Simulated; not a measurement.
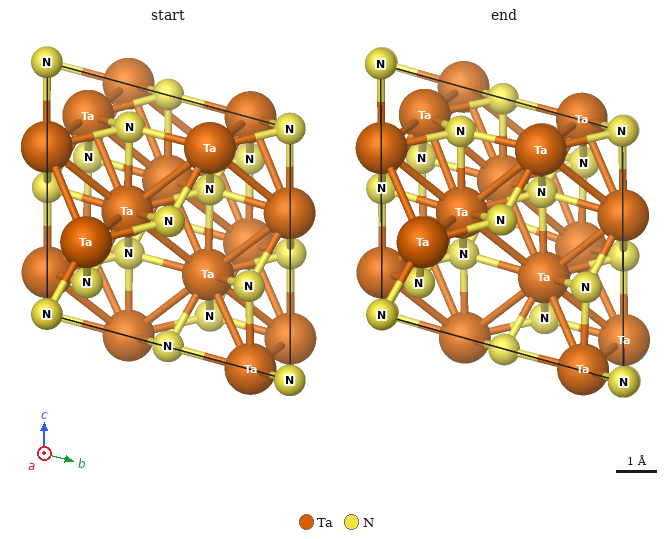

The structure of solid Ta$_{11}$N$_{12}$ (a generated structure, set up in P1) (coarse preliminary run) before (left) and after (right) a relaxation, at one scale.

Style: ball-and-stick. Shown: the cell of the calculation, along the a axis.

Case: 1 of 12 Ta atoms taken out at random.

Level of theory: DFT PBE, scalar-relativistic, plane waves, PAW. Settings: plane-wave cutoff 420 eV; k-point mesh 2 × 2 × 2; occupations gaussian; smearing width 0.1 eV; mesh shifted by (0.5, 0.5, 0.5); no spin polarisation; cell and atoms relaxed; force threshold 0.04 eV/Å; at most 50 steps.

> Summarise the run.

The largest moves relative to the cell, 0.12 Å, are those of N atoms. By element the largest moves are N 0.12 Å, Ta 0.10 Å. Cell: a = c 6.574 → 6.552 Å (−0.3 %), b 6.574 → 6.553 Å (−0.3 %), α 102.0° → 102.5°, β 102.0° → 102.5°, γ 102.0° → 102.5°. Volume −1.6 %. Near-neighbour distances that change, for instance: Ta–Ta 2.913 → 3.054 Å, N–Ta 2.286 → 2.163 Å, Ta–Ta 2.902 → 3.003 Å, Ta–Ta 2.958 → 2.860 Å. Among the angles between lasting bonds that change: Ta–N–Ta 132.7° → 138.4°, Ta–N–Ta 136.7° → 131.2°, Ta–N–Ta 132.4° → 137.5°. The space group (tolerance 0.01 Å) goes from P1 (No. 1) to R32 (No. 155). The energy falls by 60.2 meV per atom in 3 accepted moves (4 points after the start). Largest force component: 2.7 eV/Å at the start, 0.0096 eV/Å at the end. Pressure: −6.10 GPa at the start and 0.02 GPa at the end. The SCF was repeated once at an unchanged geometry on a basis and grid sized afresh for the cell, which shifted the energy by 0.5 meV per atom at most.

Limits of the set-up: the k-point mesh may be coarse for a cell with partly filled bands.

Run time: the PBE cell relaxation behind this (23 atoms in its input) took 10 s of wall time on 4 threads of AMD EPYC 9R45 (Zen 5), with a peak memory of 0.95 GiB. Command: `dft run input.yaml --threads 4 --pin off --max-ram 9216MiB --backend cpu --events-out ev --progress --plain --runs-dir out`. The host was shared, so the time is rough. The program was a development build.
